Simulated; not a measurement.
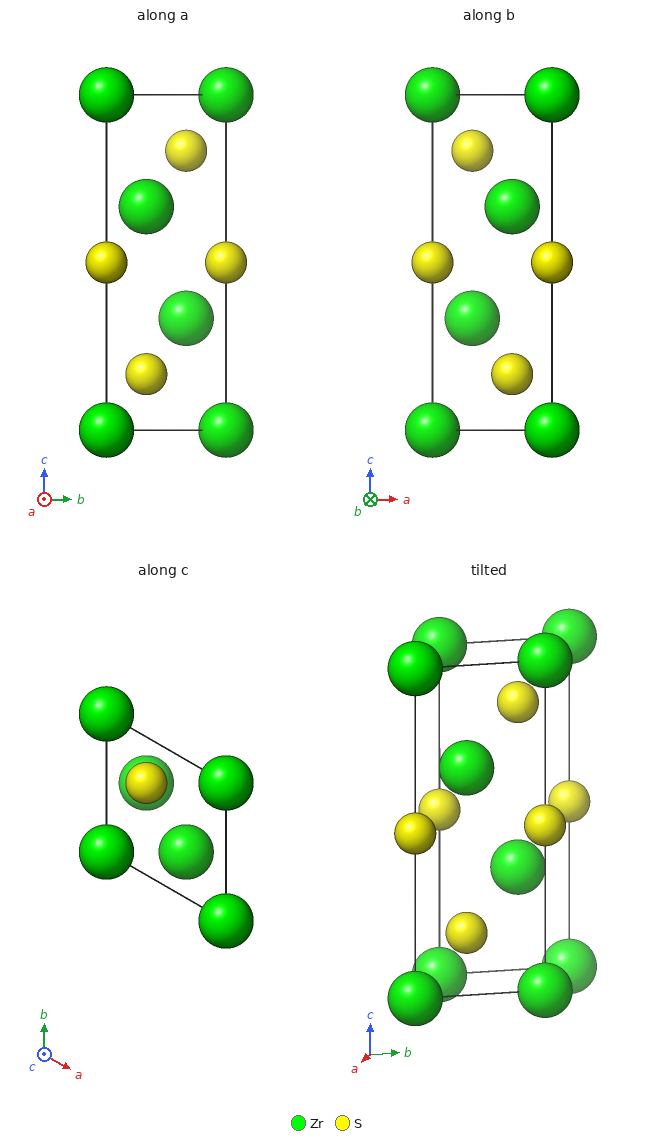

Figure: spheres-only view along the a axis, along the b axis, along the c axis and slightly off an axis. One unit cell is outlined, and atoms on its boundary appear in each equivalent place.

Lattice parameters: a = 3.7079 Å, b = 3.7079 Å, c = 9.0014 Å, α = 90.000°, β = 90.000°, γ = 120.000°.

> Transcribe the picture into a CIF in P1 with every atom of the cell.

```cif
data_structure
_symmetry_space_group_name_H-M 'P 1'
_symmetry_Int_Tables_number 1
_cell_length_a 3.7079
_cell_length_b 3.7079
_cell_length_c 9.0014
_cell_angle_alpha 90.000
_cell_angle_beta 90.000
_cell_angle_gamma 120.000
_cell_volume 107.17
loop_
_atom_site_label
_atom_site_type_symbol
_atom_site_fract_x
_atom_site_fract_y
_atom_site_fract_z
_atom_site_occupancy
Zr1 Zr 0.0000 0.0000 0.0000 1
S1 S 0.6667 0.3333 0.1667 1
Zr2 Zr 0.3333 0.6667 0.3333 1
S2 S 0.0000 0.0000 0.5000 1
Zr3 Zr 0.6667 0.3333 0.6667 1
S3 S 0.3333 0.6667 0.8333 1
```

It goes back to a structure type filled with these elements by a generator (whether the compound takes this form wasn't checked). It is drawn as it came out of a relaxation with DFT PBE, scalar-relativistic, plane waves, PAW.

A run of the PBE cell relaxation behind this (6 atoms in its input) took 27 s of wall time on one thread of Intel Xeon 6975P-C (Granite Rapids), with a peak memory of 0.57 GiB. Launch command: `dft run input.yaml --threads 1 --pin off --max-ram 2560MiB --backend cpu --events-out ev --progress --plain --runs-dir out`. The host was shared with other jobs. The program was a development build.
